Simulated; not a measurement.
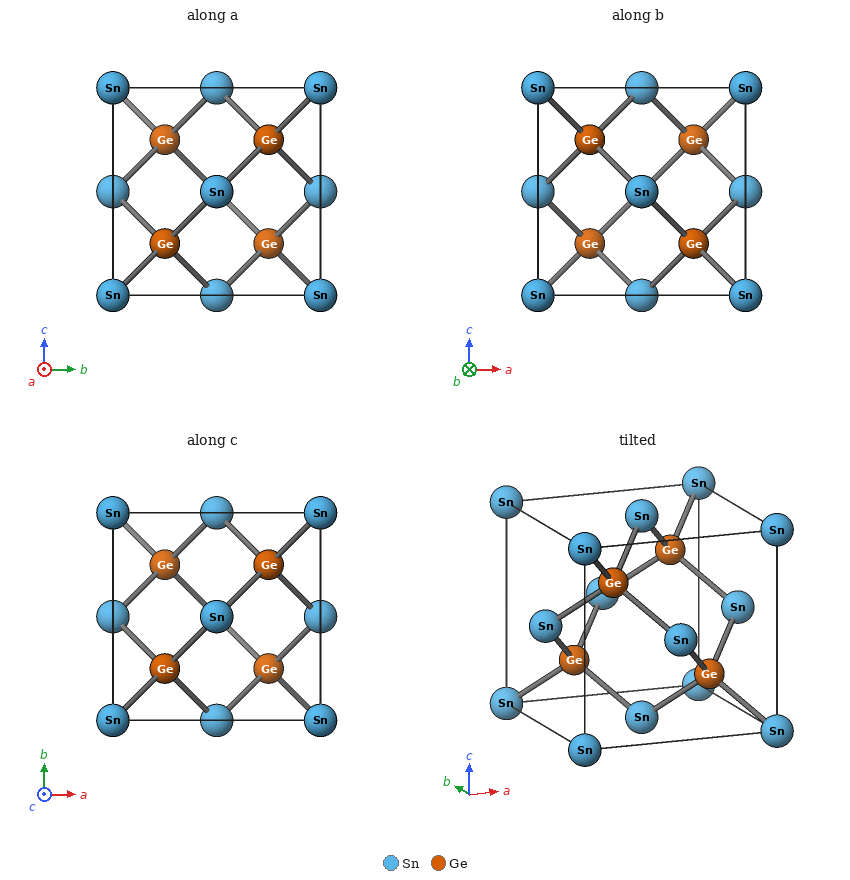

View along the a axis, along the b axis, along the c axis and slightly off an axis, drawn as a ball-and-stick model. One conventional unit cell is outlined, and atoms on its boundary appear in each equivalent place.

Lattice parameters: a = 6.131 Å, b = 6.131 Å, c = 6.131 Å, α = 90.00°, β = 90.00°, γ = 90.00°. Put a along x and b in the xy plane.

### Write down what is shown as a POSCAR file.

```
Sn Ge
1.0
     6.131    0.000    0.000
     0.000    6.131    0.000
     0.000    0.000    6.131
Sn Ge
4 4
Direct
  0.0000 0.0000 0.0000
  0.0000 0.5000 0.5000
  0.5000 0.0000 0.5000
  0.5000 0.5000 0.0000
  0.2500 0.2500 0.7500
  0.2500 0.7500 0.2500
  0.7500 0.2500 0.2500
  0.7500 0.7500 0.7500
```

Starting structure: a structure type filled with these elements by a generator (whether the compound takes this form wasn't checked). Earlier steps of the study may have refined or changed the cell and positions. A calculation with the program used it as input.

The HSE06 single point behind this (2 atoms in its input) took 6.3 s of wall time on 4 threads (processor not recorded). The command was `dft run input.yaml --threads 4 --pin off --max-ram 3686MiB --backend cpu --events-out ev --progress --plain --runs-dir out`. The program was a development build.
